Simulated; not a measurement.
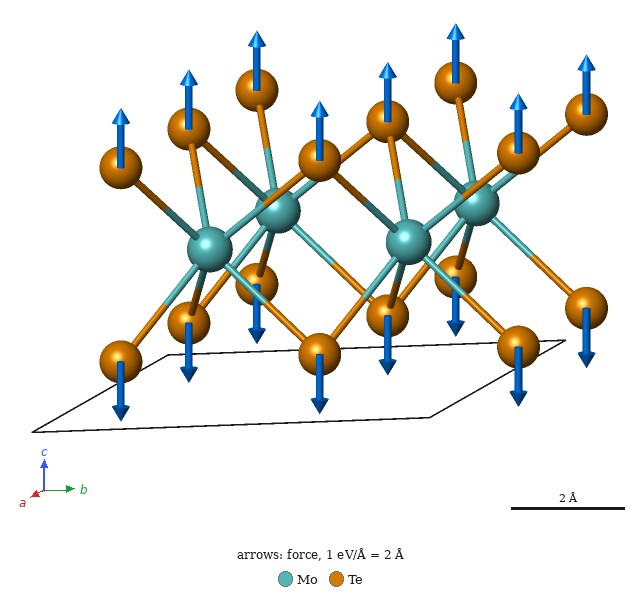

Starting geometry of a slab of composition Te2Mo with the computed forces as blue arrows. The picture is a ball-and-stick view of the 2 × 2 repeat of the cell, outlined in the plane, without the vacuum, seen slightly off an axis.

Computed with DFT PBE, scalar-relativistic, plane waves, PAW. Set-up: plane-wave cutoff 420 eV; k-point mesh 12 × 12 × 1; occupations gaussian; smearing width 0.02 eV; no spin polarisation; cell and atoms relaxed; force threshold 0.005 eV/Å; at most 80 steps.

Question: Is this structure relaxed? If not, where do the atoms go?

Answer: It isn't relaxed: the largest force vector, on Te atoms, is 0.54 eV/Å. The atoms end up moving mostly along the starting forces (cosine between the two patterns 1.00). Over 3 accepted moves (5 points after the start) the energy falls by 25.5 meV per cell of the calculation. Largest force component: 0.54 eV/Å at the start, 0.00036 eV/Å at the end. The line search rejected the trial step at point 1 of the run, counted from 0. At 1 point the geometry stayed and the basis and grid were re-selected for the new cell (energy shift of 0.2 meV per cell of the calculation at most each time). The largest moves relative to the cell and the layer's centre, 0.050 Å, are those of Te atoms. Mo stays in place. In the plane the drawn cell goes a 7.169 → 7.110 Å (−0.8 %), b 7.169 → 7.110 Å (−0.8 %). Among the contacts that change: Mo–Te 2.716 → 2.735 Å. Among the angles between lasting bonds that change: Te–Mo–Te 80.7° → 82.7°. The program noted that it reset the height of the cell.

Run time: a run of the PBE cell relaxation behind this (3 atoms in its input) took 36 s (wall time) on 4 threads of Intel Xeon Platinum 8259CL (Skylake/Cascade Lake), with a peak memory of 0.76 GiB. Command: `dft run input.yaml --threads 4 --pin off --max-ram 11264MiB --backend cpu --events-out ev --progress --plain --runs-dir out`. The host was shared with other jobs. The program was a development build.
